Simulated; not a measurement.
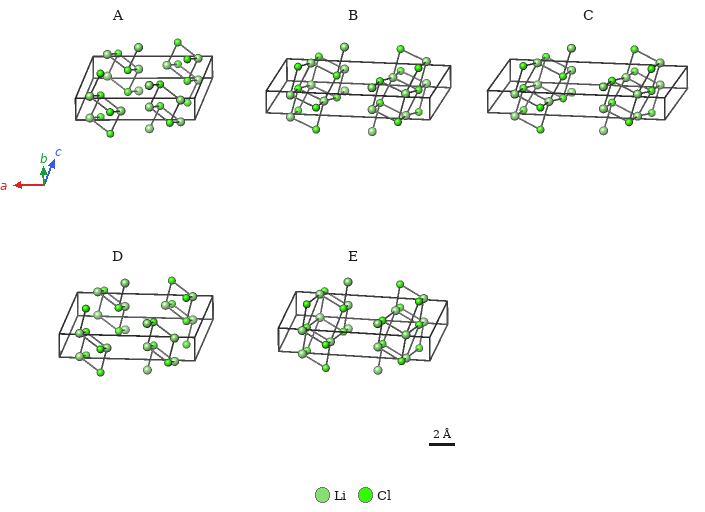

5 geometries from one relaxation of a crystal of LiCl (built on the InSe-12 type type), in shuffled order. Style: ball-and-stick. Shown: the conventional cell (2 times the calculation's cell), from a free direction. Lengths and directions refer to the drawn axes.

Level of theory: DFT, PBEsol, plane waves, PAW. Set-up: plane-wave cutoff 420 eV; k-point mesh 6 × 6 × 6; occupations fermi dirac; smearing width 0.03 eV; no spin polarisation; cell and atoms relaxed; force threshold 0.01 eV/Å; at most 120 steps.

### Order the frames from highest to lowest energy.

A, D, E, B, C. They are steps 0, 3, 6, 15, 25, at +495 meV per atom, +217 meV per atom, +93.0 meV per atom, +19.3 meV per atom relative to the last. The largest moves relative to the cell, 0.66 Å, are those of Li atoms. By element the largest moves are Li 0.66 Å, Cl 0.41 Å. The drawn cell changes as follows: a 9.691 → 14.421 Å (+48.8 %), b 3.418 → 3.467 Å (+1.5 %), c 4.219 → 3.491 Å (−17.3 %), β 109.9° → 118.9°; the volume changes by +16.3 %. Near-neighbour distances that change, for instance: Li–Li 2.331 → 4.479 Å, Cl–Li 3.360 → 2.474 Å, Cl–Li 2.230 → 2.473 Å, Cl–Li 2.238 → 2.444 Å. New near contacts form: Cl–Li (3.36 → 2.47 Å). Bond angles that change, for instance: Cl–Li–Cl 100.0° → 89.0°, Li–Cl–Li 100.0° → 89.0°, Li–Cl–Li 87.4° → 84.0°. The space group (tolerance 0.01 Å) goes from C2/m (No. 12) to Cmcm (No. 63). The energy falls by 495 meV per atom in 21 accepted moves (25 points after the start). Largest force component: 0.97 eV/Å at the start, 0.00078 eV/Å at the end. The pressure goes from 8.37 to 0.01 GPa. The line search rejected the trial steps at points 9, 11 of the run, counted from 0. At 2 points the geometry stayed and the basis and grid were re-selected for the new cell (energy shift of 11.7 meV per atom at most each time).

Run time: the PBEsol relaxation behind this (4 atoms in its input) needed 28 s of wall time on 2 threads of AMD EPYC 7R13 (Zen 3), with a peak memory of 0.62 GiB. Command: `dft run input.yaml --threads 2 --pin off --max-ram 20275MiB --backend cpu --events-out ev --progress --plain --runs-dir out`. The host was shared, so the time is rough. The program was a development build.
